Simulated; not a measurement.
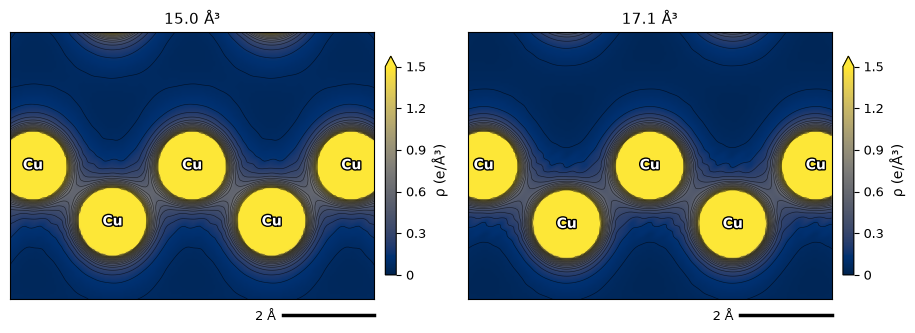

Cu. The valence charge density (pseudo) of cells scaled evenly to different volumes (given per atom above each panel), on the (101̄) plane of each (indices in the axes of the cell below), at one length scale and on one colour scale.

A generated structure, not necessarily the stable one; computed without spin polarisation.

Level of theory: DFT, LDA (PW92), plane waves (420 eV) with PAW, scalar-relativistic.

In a PAW calculation such maps are meaningful between the atoms, not at the nuclei.

The largest cell:

```xyz
2
Lattice="0.0000 2.5744 2.5744 2.5744 0.0000 2.5744 2.5744 2.5744 0.0000" Properties=species:S:1:pos:R:3 pbc="T T T"
Cu    0.6436    0.6436    0.6436
Cu    4.5053    4.5053    4.5053
```

| volume (Å³/atom) | Cu–Cu contact in the plane (Å) | ρ at its midpoint (e/Å³) | pressure (GPa) | 
| --- | --- | --- | --- |
| 15.02 | 2.137 | 0.571 | 13.7 | 
| 15.70 | 2.168 | ? | ? | 
| 17.06 | 2.230 | 0.477 | 0.0 | 

Question: What values belong in the row with question marks?

Answer: Over the known rows ln ρ falls by 1.93 per Å of Cu–Cu distance (the line through the two), which gives 0.538 e/Å³ at 2.168 Å; the calculation gives 0.537 e/Å³. For the pressure, a straight line in volume between the neighbouring rows gives 9.1 GPa; the calculation gives 8.0, lower because pressure rises ever faster on compression.

Time and hardware: 3 timed runs behind this (inputs of 2 atoms) needed 1.7 to 1.9 s of wall time each, on 2 threads (processor not recorded). The program was a development build.
